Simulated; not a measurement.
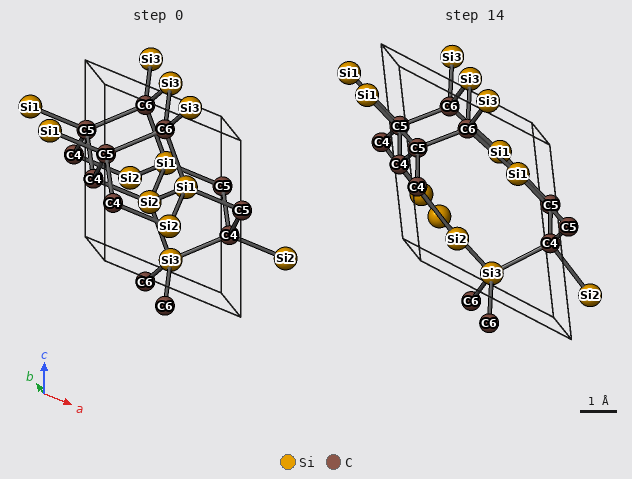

The structure of solid SiC (a generated structure, set up in Pm) (coarse preliminary run) before (left) and after (right) a relaxation, at one scale.

Style: ball-and-stick. Shown: the cell of the calculation, slightly off an axis.

Method: DFT PBE, scalar-relativistic, plane waves, PAW.

Input
```yaml
crystal:
  lattice:
    - [4.31754476, 0.0, 0.0]
    - [0.0, 3.00954813, 0.0]
    - [-2.15877238, 0.0, 4.66048809]
  atoms:
    - { symbol: Si, position: [0.59731199, 0.0, 0.60768622] }
    - { symbol: Si, position: [0.40268801, 0.5, 0.39231378] }
    - { symbol: Si, position: [0.55690612, 0.5, 0.11381224] }
    - { symbol: C, position: [0.98962577, 0.5, 0.39231378] }
    - { symbol: C, position: [0.01037423, 0.0, 0.60768622] }
    - { symbol: C, position: [0.44309388, 0.0, 0.88618776] }
basis:
  ecutwfc: 420
kpoints:
  mp_grid: { grid: [4, 6, 4] }
hamiltonian:
  xc: pbe
scf:
  occupations: { method: gaussian, width: 0.1 }
  lower_state_search: "off"
output:
  forces: true
  stress: true
  eigenvalues: true
relax:
  adjacent_minimum: "off"
  f_tol: 0.04
  max_steps: 70
  cell: { stress_tol: 0.4 }
```

Run as
```bash
dft run input.yaml --threads 1 --pin off --max-ram 2560MiB --backend cpu --events-out ev --progress --plain --runs-dir out
```

What changed between the two?

Si2 moves most relative to the cell: 0.77 Å along [−3 0 −2]. Largest moves by element: Si 0.77 Å, C 0.29 Å. The volume changes by +5.4 %, with a 4.318 → 5.005 Å (+15.9 %), b 3.010 → 2.757 Å (−8.4 %), c 5.136 → 5.724 Å (+11.4 %), β 114.9° → 126.0°. Some distances before and after: Si1–Si2 4.338 → 2.802 Å, Si1–Si2 (another image) 1.847 → 2.842 Å, Si2–C4 2.534 → 3.324 Å, Si1–Si3 2.891 → 3.514 Å. Near contacts open: Si1–Si2 (1.85 → 2.84 Å). Bond angles that change, for instance: C5–Si1–C6 134.3° → 176.0°, Si3–Si2–C4 134.3° → 175.1°, Si2–C4–Si3 134.3° → 100.9°. The space group stays Pm (No. 6). The energy falls by 1509 meV per atom in 12 accepted moves (14 points after the start). Largest force component: 13 eV/Å at the start, 0.011 eV/Å at the end. The pressure goes from 77.10 to 0.04 GPa. At 2 points the geometry stayed and the basis and grid were re-selected for the new cell (energy shift of 11.7 meV per atom at most each time). Cost: 76 s on 1 thread of Intel(R) Xeon(R) Platinum 8259CL CPU @ 2.50GHz (Skylake/Cascade Lake), on a shared host, peak memory 0.42 GiB.
